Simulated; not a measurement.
LuSe

```yaml
crystal:
  lattice:
    - [5.52697, 0.00000, 0.00000]
    - [0.00000, 5.52697, 0.00000]
    - [0.00000, 0.00000, 5.52697]
  atoms:
    - { symbol: Se, position: [0.50000, 0.00000, 0.00000] }
    - { symbol: Se, position: [0.00000, 0.50000, 0.00000] }
    - { symbol: Se, position: [0.00000, 0.00000, 0.50000] }
    - { symbol: Se, position: [0.50000, 0.50000, 0.50000] }
    - { symbol: Lu, position: [0.00000, 0.00000, 0.00000] }
    - { symbol: Lu, position: [0.50000, 0.50000, 0.00000] }
    - { symbol: Lu, position: [0.50000, 0.00000, 0.50000] }
    - { symbol: Lu, position: [0.00000, 0.50000, 0.50000] }
```

Space group Fm-3m; built by placing these elements on a known structure type; computed pressure about 6 GPa in this cell; computed without spin polarisation.

The calculation used an electronic-structure code, DFT, PAW plane waves, PBE.

> What can the converged electron localisation function tell about the bonding?

Lu–Se (2.76 Å): the ELF is about 0.25 at the midpoint; no shared electron pair shows on this line.

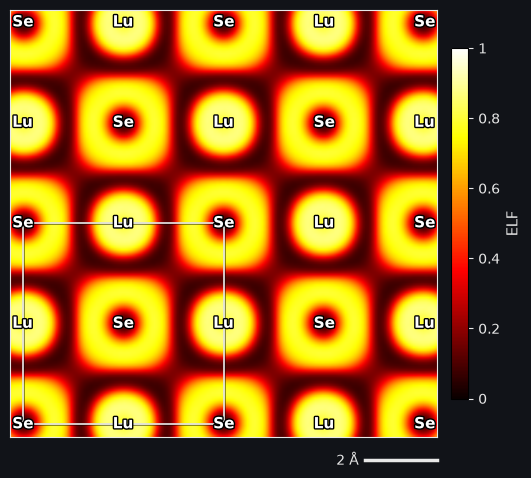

Computed electron localisation function on the (001) plane of the conventional cell. 

The run behind this (2 atoms in its input) needed 14 s of wall time on one thread (processor not recorded). The program was a development build.
